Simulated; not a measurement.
# Calculations on Sb2Pt

**1. Relaxation**

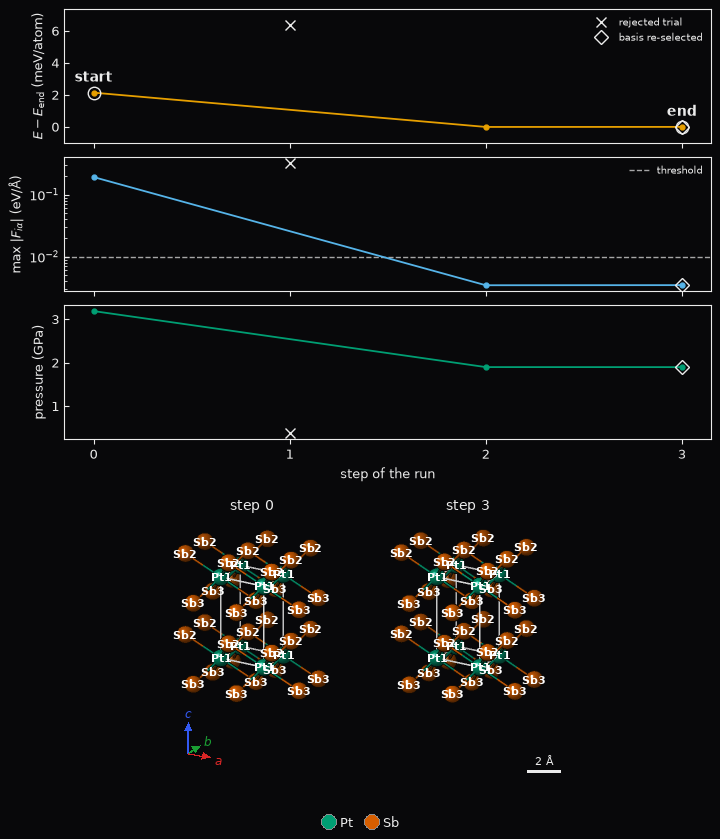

First and last geometry of a relaxation of crystalline Sb2Pt (built on the CdI2 type), with the history of the run. A ball-and-stick model of the cell of the calculation, seen slightly off an axis.

Case: volume × 0.960.

Level of theory: DFT PBE, scalar-relativistic, plane waves, PAW. Set-up: plane-wave cutoff 420 eV; k-point mesh 10 × 10 × 6; occupations gaussian; smearing width 0.05 eV; no spin polarisation; cell relaxed at fixed volume; force threshold 0.01 eV/Å; at most 40 steps.

Q: Did the run converge, and what did it change?

A: It converged. The largest moves relative to the cell, 0.033 Å, are those of Sb2 and Sb3. Sb2 goes along +c. Pt stays in place. The drawn cell changes at constant volume: a = b 4.003 → 3.996 Å (−0.2 %), c 5.162 → 5.180 Å (+0.3 %). Among the contacts that change: Pt1–Sb2 2.681 → 2.697 Å. The space group stays P-3m1 (No. 164). Over 1 accepted move (3 points after the start) the energy falls by 2.1 meV per atom. Largest force component: 0.19 eV/Å at the start, 0.0035 eV/Å at the end. Pressure: 3.19 GPa at the start and 1.90 GPa at the end. The line search rejected the trial step at point 1 of the run, counted from 0. At 1 point the geometry stayed and the basis and grid were re-selected for the new cell (energy shift of less than 0.05 meV per atom at most each time). Cost: 16 s on 2 threads of Arm Neoverse V2 (shared host), peak memory 0.43 GiB.

**2. Relaxation**

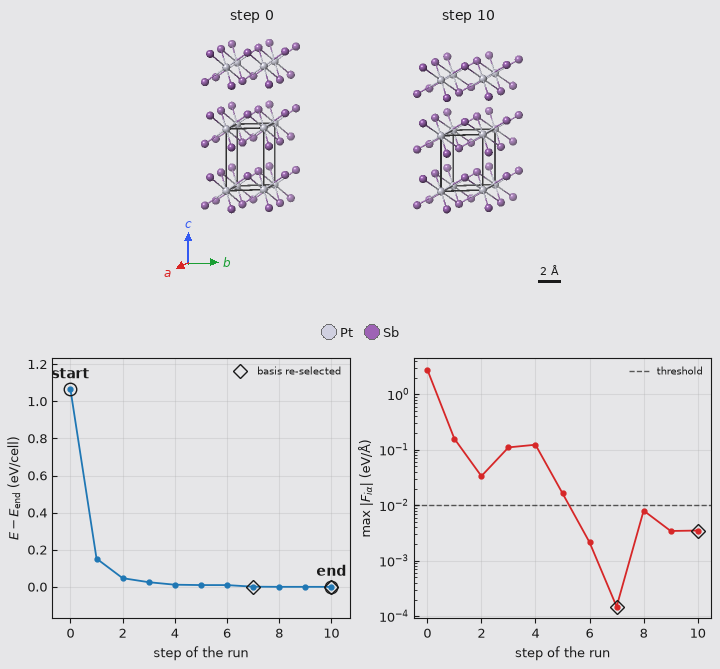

First and last geometry of a relaxation of a crystal of Sb2Pt (built on the CdI2 type), with the history of the run. A ball-and-stick model of the cell of the calculation, repeated 1 × 1 × 2 with one cell outlined, seen slightly off an axis.

The calculation used an electronic-structure code, DFT PBE, scalar-relativistic, plane waves, PAW.

The input:
```yaml
crystal:
  lattice:
    - [3.6087766206, 0.0, 0.0]
    - [-1.8043883103, 3.12529223, 0.0]
    - [0.0, 0.0, 5.8217056803]
  atoms:
    - { symbol: Pt, position: [0.0, 0.0, 0.0] }
    - { symbol: Sb, position: [0.3333333333, 0.6666666667, 0.252] }
    - { symbol: Sb, position: [0.6666666667, 0.3333333333, 0.748] }
basis:
  ecutwfc: 420
  ecutrho_ratio: 4
kpoints:
  mp_grid: { grid: [12, 12, 6] }
hamiltonian:
  xc: pbe
scf:
  occupations: { method: gaussian, width: 0.05 }
output:
  forces: true
  stress: true
  eigenvalues: true
relax:
  f_tol: 0.01
  max_steps: 60
  cell: { stress_tol: 0.04 }
```

Launched with:
```bash
dft run input.yaml --threads 2 --pin off --max-ram 2662MiB --backend cpu --events-out ev --progress --plain --runs-dir out
```

### What do the curves and the structures tell?

It converged. After 8 accepted moves (10 points after the start) the energy has fallen by 1.065 eV per cell of the calculation. Largest force component: 2.8 eV/Å at the start, 0.0035 eV/Å at the end. Pressure: 24.80 GPa at the start and 0.01 GPa at the end. At 2 points the geometry stayed and the basis and grid were re-selected for the new cell (energy shift of 8.7 meV per cell of the calculation at most each time). The largest moves relative to the cell, 0.070 Å, are those of Sb2 and Sb3. Sb3 goes along −c. Pt stays in place. The drawn cell changes as follows: a = b 3.609 → 4.025 Å (+11.5 %), c 5.822 → 5.249 Å (−9.8 %); the volume changes by +12.2 %. Some distances before and after: Pt1–Sb2 2.548 → 2.709 Å. Among the angles between lasting bonds that change: Sb2–Pt1–Sb2 90.2° → 95.9°, Pt1–Sb2–Pt1 90.2° → 95.9°, Sb2–Pt1–Sb3 89.8° → 84.1°. The space group stays P-3m1 (No. 164). Cost: 56 s on 2 threads of Arm Neoverse V2, on a shared host, peak memory 0.47 GiB.

| step | E − E(0), meV/atom | largest force component, eV/Å | pressure, GPa | volume, Å³/atom | note |
| --- | --- | --- | --- | --- | --- |
| 0 | 0.00 | 2.7898 | 24.80 | 21.887 |  |
| 1 | -304.02 | 0.1587 | -0.32 | 24.470 |  |
| 2 | -339.22 | 0.0335 | -0.22 | 24.642 |  |
| 3 | -346.47 | 0.1105 | 1.09 | 23.820 |  |
| 4 | -350.98 | 0.1234 | -0.38 | 24.335 |  |
| 5 | -351.64 | 0.0164 | 0.11 | 24.413 |  |
| 6 | -351.66 | 0.0021 | -0.01 | 24.431 |  |
| 7 | -354.55 | 0.0001 | 0.21 | 24.431 | same geometry, new basis |
| 8 | -354.81 | 0.0080 | 0.05 | 24.506 |  |
| 9 | -354.82 | 0.0034 | 0.02 | 24.549 |  |
| 10 | -354.86 | 0.0035 | 0.01 | 24.549 | same geometry, new basis |

**3. Distortion**

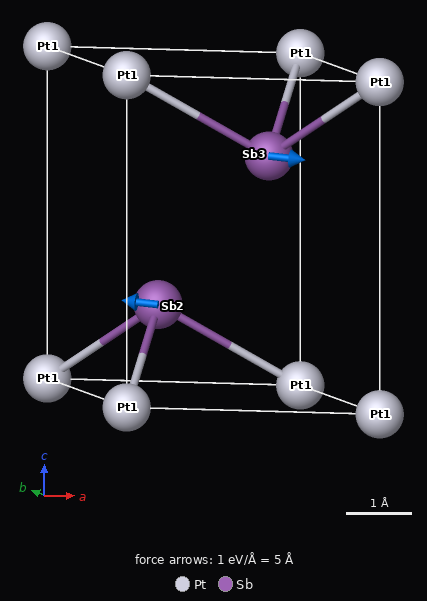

A changed version of solid Sb$_{2}$Pt (built on the CdI2 type), with the computed forces as blue arrows. Besides, the cell is strained by +1.0 % along [1 −3 0], −1.0 % along [3 2 0], none along the third axis (volume 0.0 %). A ball-and-stick model of the cell of the calculation, seen slightly off an axis.

These are results of DFT PBE, scalar-relativistic, plane waves, PAW, not measurements. (plane-wave cutoff 420 eV; k-point mesh 10 × 10 × 6; occupations gaussian; smearing width 0.05 eV; no spin polarisation)

How do the forces relate to the distortion?

Answer. The atoms keep their fractional coordinates. No relaxation follows. Among the bonded contacts that change: Pt–Sb 2.705 → 2.688 to 2.723 Å. The space group (tolerance 0.01 Å) goes from P-3m1 (No. 164) to P-1 (No. 2). It costs 1.4 meV per atom. Pressure: 0.0 GPa before, 0.0 GPa after. The principal stresses (compression positive) are 1.2 GPa along [3 2 −1], −1.1 GPa along [1 −2 1], none along the third axis. The largest forces, 0.12 eV/Å, act on Sb2 and Sb3; on Sb2 it points along −a.
